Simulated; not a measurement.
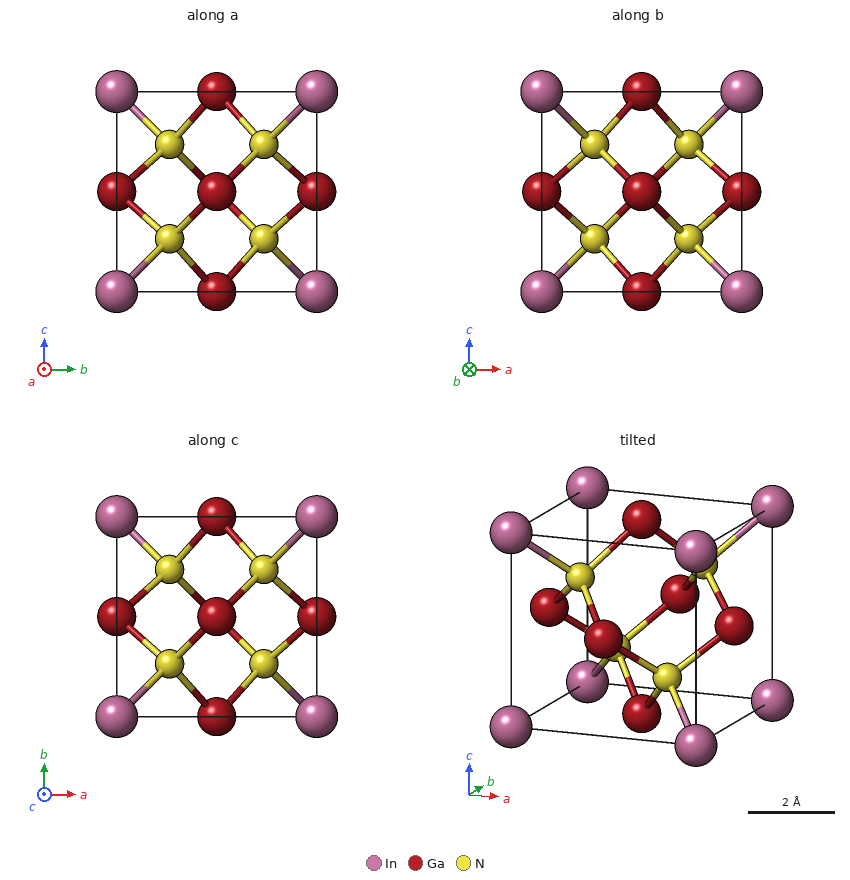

Structure drawing (ball-and-stick), viewed along the a axis, along the b axis, along the c axis and slightly off an axis. The frame is the conventional unit cell; atoms at its boundary are shown with their periodic copies.

Lattice parameters: a = 4.6734 Å, b = 4.6734 Å, c = 4.6734 Å, α = 90.000°, β = 90.000°, γ = 90.000°.

Put the structure into a CIF with its space group and independent sites, with free fractional coordinates to two decimals.

```cif
data_structure
_symmetry_space_group_name_H-M 'P -4 3 m'
_symmetry_Int_Tables_number 215
_cell_length_a 4.6734
_cell_length_b 4.6734
_cell_length_c 4.6734
_cell_angle_alpha 90.000
_cell_angle_beta 90.000
_cell_angle_gamma 90.000
_cell_volume 102.07
loop_
_atom_site_label
_atom_site_type_symbol
_atom_site_symmetry_multiplicity
_atom_site_Wyckoff_symbol
_atom_site_fract_x
_atom_site_fract_y
_atom_site_fract_z
_atom_site_occupancy
In1 In 1 a 0.00 0.00 0.00 1
Ga1 Ga 3 c 0.50 0.00 0.50 1
N1 N 4 e 0.74 0.26 0.26 1
```

It goes back to a structure type filled with these elements by a generator (whether the compound takes this form wasn't checked). Atoms and cell were optimised with DFT PBE, scalar-relativistic, plane waves, PAW.

The PBE cell relaxation behind this (8 atoms in its input) needed 16 s of wall time on one thread of Intel Xeon Platinum 8259CL (Skylake/Cascade Lake), with a peak memory of 0.44 GiB. Launch command: `dft run input.yaml --threads 1 --pin off --max-ram 2560MiB --backend cpu --events-out ev --progress --plain --runs-dir out`. The host was shared with other jobs. The program was a development build.
